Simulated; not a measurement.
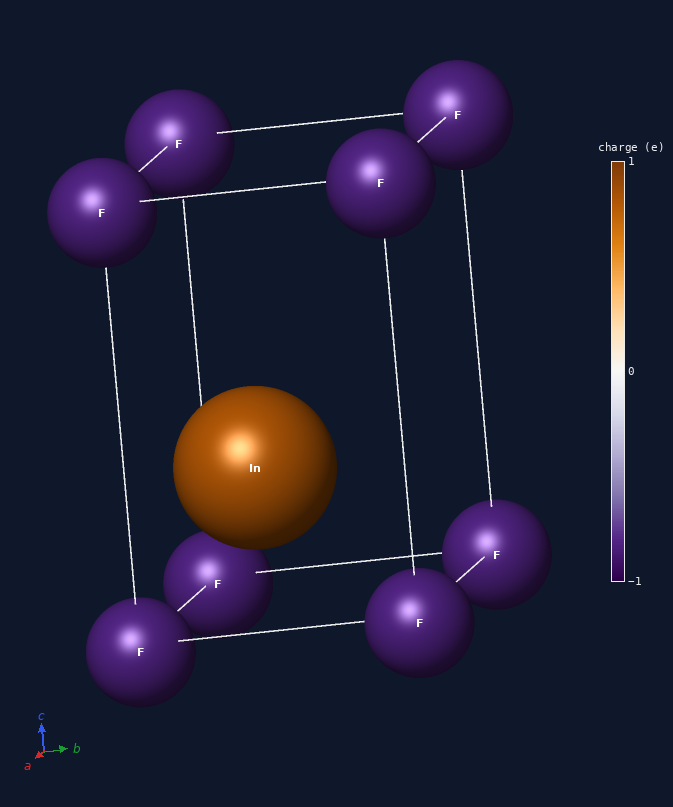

An orthographic spheres-only view of the structure, slightly off an axis. Atoms at the boundary of the cell (the run's own, in a reduced setting) (the box) are drawn once for each face, edge or corner they touch. The atoms of this InF cell are coloured by their Bader charge.

Method: DFT PBE, scalar-relativistic, plane waves, PAW; a kinetic-energy cutoff of 420 eV, k-points about 0.17 Å⁻¹ apart, Gaussian smearing of 0.02 eV, no spin polarisation.

> Describe the charge distribution among the elements.

Most positive: In; most negative: F. Charges: about In +0.8 e; F -0.8 e.

Origin of the cell: a structure type filled with these elements by a generator (whether the compound takes this form wasn't checked). Earlier steps of the study may have refined or changed the cell and positions. The program was used for an electronic-structure calculation on it.

Time and hardware: the PBE single point behind this (2 atoms in its input) took 68 s of wall time on one thread of Arm Neoverse V1, with a peak memory of 0.53 GiB. The host was shared, and the program was a development build.
